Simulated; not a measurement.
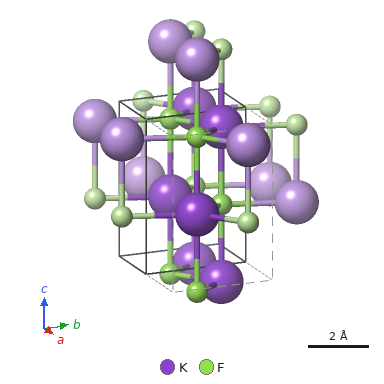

The image is a ball-and-stick drawing of a crystal, viewed slightly off an axis. The solid frame is a single simulation cell within a 2×1×1 block. Neighbours across the faces are drawn wherever a bond reaches them, in fainter colours.

Input for the calculation:
```yaml
crystal:
  lattice:
    - [4.485002225, 0.0, 0.0]
    - [-2.2425011125, 3.8841258628, 0.0]
    - [0.0, 0.0, 5.2712956172]
  atoms:
    - { symbol: K, position: [0.3333333333, 0.6666666667, -0.0625] }
    - { symbol: K, position: [0.6666666667, 0.3333333333, 0.4375] }
    - { symbol: F, position: [0.3333333333, 0.6666666667, 0.4375] }
    - { symbol: F, position: [0.6666666667, 0.3333333333, 0.9375] }
kpoints:
  mp_grid: { grid: [6, 6, 4] }
hamiltonian:
  xc: pbe
scf:
  occupations: { method: fixed }
gw:
  n_empty_bands: 208
  ecut_chi: 100
  qp_bands: [v2, c2]
  qp_kpoints: band_edges
  screening: { model: contour_deformation }
```

Electronic-structure method: unnamed code, G0W0 on PBE, plane waves, PAW. Parameters: an energy cutoff of 420 eV, a 6×6×4 sampling of the Brillouin zone, no spin polarisation.

Is the electronic structure metallic or gapped?

An insulator with a GW gap of 8.69 eV on the k-mesh; by the Kohn–Sham levels that the GW step starts from, with a gap of 5.38 eV, direct.

The model was built from a structure type filled with these elements by a generator (whether the compound takes this form wasn't checked). Earlier steps of the study, as a rule a relaxation of our own, may have changed the cell and positions, so they can lie some per cent off the listed ones. A calculation with the program used it as input.

Cost: the run behind this (4 atoms in its input) needed 25 s of wall time on one NVIDIA H100 GPU, with 2 threads of AMD EPYC 7R13 (Zen 3). The host was shared, and the program was a development build.
